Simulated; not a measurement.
The calculation's input:

```
crystal:
  lattice:
    - [2.9842362873, 0.0, 0.0]
    - [0.0, 2.9842362873, 0.0]
    - [0.0, 0.0, 8.4511511578]
  atoms:
    - { symbol: Al, position: [0.0, 0.0, 0.0] }
    - { symbol: Ga, position: [0.5, 0.5, 0.2466573123] }
    - { symbol: Ga, position: [0.0, 0.0, 0.5] }
    - { symbol: Ga, position: [0.5, 0.5, 0.7533426877] }
    - { symbol: "N", position: [0.0, 0.0, 0.243709188] }
    - { symbol: "N", position: [0.5, 0.5, 0.5] }
    - { symbol: "N", position: [0.0, 0.0, 0.756290812] }
    - { symbol: "N", position: [0.5, 0.5, 0.0] }
basis:
  ecutwfc: 420
kpoints:
  mp_grid: { grid: [10, 10, 4] }
hamiltonian:
  xc: pbe
scf:
  occupations: { method: gaussian, width: 0.02 }
output:
  forces: true
  stress: true
  eigenvalues: true
  write_density: true
  write_potential: true
  elf: true
  volumetric_format: npy
relax:
  adjacent_minimum: "off"
  f_tol: 0.01
  max_steps: 80
  cell: { stress_tol: 0.05 }
```

Launched as:

```sh
dft run input.yaml --threads 1 --pin off --max-ram 2560MiB --backend cpu --events-out ev --progress --plain --runs-dir out
```

Below, planes, directions and counts refer to the conventional cell (a = 2.98 Å, b = 2.98 Å, c = 8.46 Å, α = 90.00°, β = 90.00°, γ = 90.00°).

The fields are those of the relaxed geometry.

Space group P4/mmm; a structure generated by program, which may or may not match a known phase.

All numbers below come from DFT PBE, scalar-relativistic, plane waves, PAW.

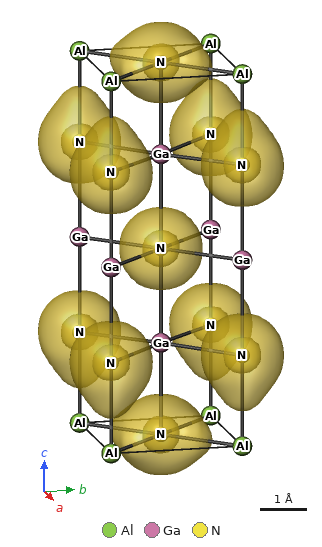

AlGa3N4. Isosurface of the ELF at 0.65 (yellow), seen slightly off an axis. Only the valence region is drawn (cores and ρ < 0.01 e/Å³ removed). Sticks mark near contacts.

> Describe the localisation domains.

The ELF exceeds this value in three regions on N in which the atom's valence shell and bonds are merged and one region wrapped around N (its valence shell), counted in one cell of 8 atoms. Regions shared between cells count once. Along the contacts the grid gives the following. Al–N (2.06 Å): the ELF peaks at about 0.85 in the valence shell of N, 0.7 Å from its nucleus, and is about 0.80 at the midpoint. Ga–N (2.09 Å): the ELF peaks at about 0.80 in the valence shell of N, 0.7 Å from its nucleus, and is about 0.35 at the midpoint.

> Does the calculation give a band gap?

It is gapped, with a Kohn–Sham gap of 0.73 eV at the computed k-points (the band edges may lie off the mesh, which would make the gap smaller).

Timing: the PBE cell relaxation behind this (8 atoms in its input) took 12 s (wall time) on one thread of AMD EPYC 9B45 (Zen 5), with a peak memory of 0.51 GiB. The host was shared, so the time is rough. The program was a development build.
